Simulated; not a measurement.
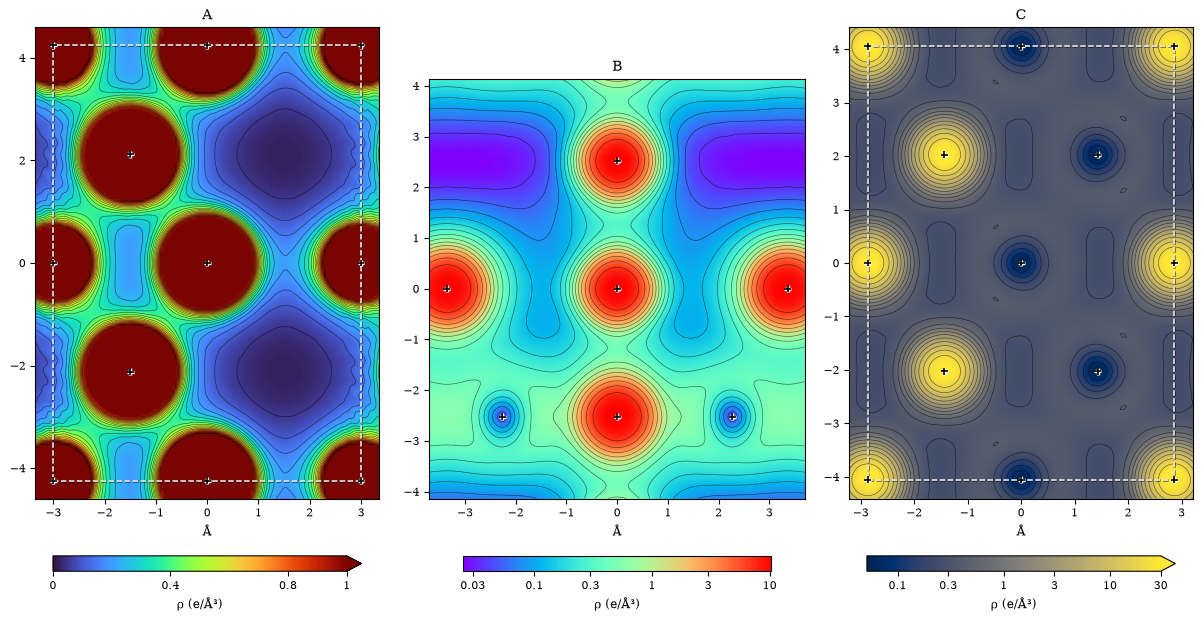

The valence charge density (pseudo) of 3 systems, each on a plane through atoms (crosses mark nuclei in the plane).

Level of theory: DFT PBE, scalar-relativistic, plane waves, PAW.

System 1: TiSiRu, the (110) plane of the conventional cell. Space group P-6m2; a structure generated by program, which may or may not match a known phase; computed without spin polarisation.

System 2: FeSi, the (110) plane of the conventional cell. Space group Fd-3m; a structure generated by program, which may or may not match a known phase; spin-polarised.

System 3: GePd₂, the (011) plane of the conventional cell. Space group F-43m; a structure generated by program, which may or may not match a known phase.

```cif
data_structure
_symmetry_space_group_name_H-M 'P 1'
_symmetry_Int_Tables_number 1
_cell_length_a 6.0003
_cell_length_b 6.0003
_cell_length_c 6.0003
_cell_angle_alpha 90.000
_cell_angle_beta 90.000
_cell_angle_gamma 90.000
_cell_volume 216.03
loop_
_atom_site_label
_atom_site_type_symbol
_atom_site_fract_x
_atom_site_fract_y
_atom_site_fract_z
_atom_site_occupancy
Ge1 Ge 0.25000 0.75000 0.25000 1
Ge2 Ge 0.75000 0.75000 0.75000 1
Ge3 Ge 0.75000 0.25000 0.25000 1
Ge4 Ge 0.25000 0.25000 0.75000 1
Pd1 Pd 0.75000 0.75000 0.25000 1
Pd2 Pd 0.25000 0.75000 0.75000 1
Pd3 Pd 0.25000 0.25000 0.25000 1
Pd4 Pd 0.75000 0.25000 0.75000 1
Pd5 Pd 0.00000 0.50000 0.00000 1
Pd6 Pd 0.50000 0.50000 0.50000 1
Pd7 Pd 0.50000 0.00000 0.00000 1
Pd8 Pd 0.00000 0.00000 0.50000 1
```

### Which map belongs to which system?

Panel A is system 3, GePd₂: the plane holds Ge and Pd. Pd–Pd (2.60 Å): ρ is about 0.39 e/Å³ halfway. Panel B is system 1, TiSiRu: the plane holds Ti, Si and Ru. Si–Ru (2.27 Å): ρ is about 0.67 e/Å³ halfway. Panel C is system 2, FeSi: the plane holds Fe and Si. Fe–Fe (2.48 Å): ρ at the midpoint is about 0.35 e/Å³.

Run times: 3 timed runs behind this (PBE cell relaxation; inputs of 3 to 6 atoms) took 67 s to 2.4 min of wall time each, on one thread of Arm Neoverse V1 or Arm Neoverse V2. Launch command: `dft run input.yaml --threads 1 --pin off --max-ram 2560MiB --backend cpu --events-out ev --progress --plain --runs-dir out`. The hosts were shared, and the program was a development build.
